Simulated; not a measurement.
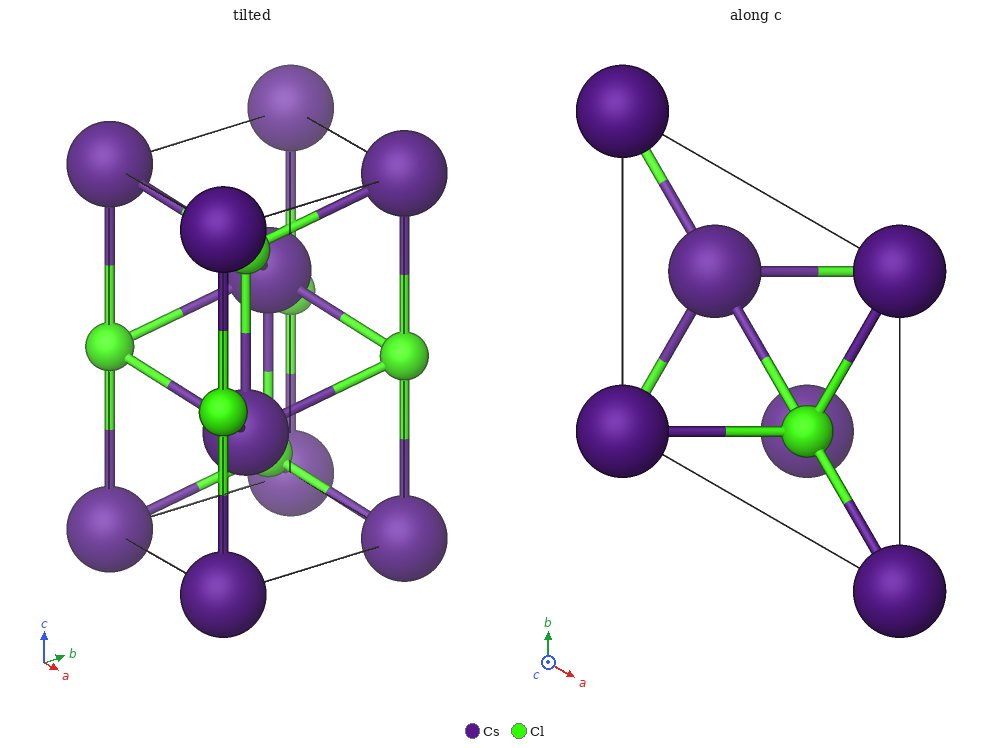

Shown here is a ball-and-stick view of the crystal, taken slightly off an axis and along the c axis. Thin lines show the conventional unit cell, with boundary atoms drawn in all their periodic places.

CsCl, space group R-3m (No. 166), a = 5.856 Å, b = 5.856 Å, c = 7.408 Å, α = 90.00°, β = 90.00°, γ = 120.00°. The model was built from a structure type filled with these elements by a generator (whether the compound takes this form wasn't checked). The cell was then strained or its atoms displaced on purpose. It went into a calculation with the program.

This one geometry was computed with an electronic-structure code (DFT, plane waves, PAW) at three levels of theory: HSE06, r2SCAN and PBE. It was relaxed with r2SCAN and then strained.

Question: How does the band gap change with the level of theory?

Answer: PBE: a gap of 5.07 eV, direct; r2SCAN: a gap of 5.84 eV, direct; HSE06: a gap of 6.37 eV, direct.

Question: Collect the results in a table.

Answer:
| level | cutoff (eV) | k-mesh of the run's cell | gap (eV) | pressure (GPa) |
| --- | --- | --- | --- | --- |
| HSE06 | 420 | 4×4×4 | 6.37 | -0.1 |
| r2SCAN | 500 | 6×6×6 | 5.84 | -0.5 |
| PBE | 420 | 6×6×6 | 5.07 | 0.2 |

Gaps are taken on the k-mesh, the band path or extra points of each run.

Wall time of the runs with 2 atoms in the input: PBE single point, 0.62 s; r2SCAN single point, 1.5 s; HSE06 single point, 12 s. They ran on 4 threads (processor not recorded). Each time covers all that its run computed. The program was a development build.
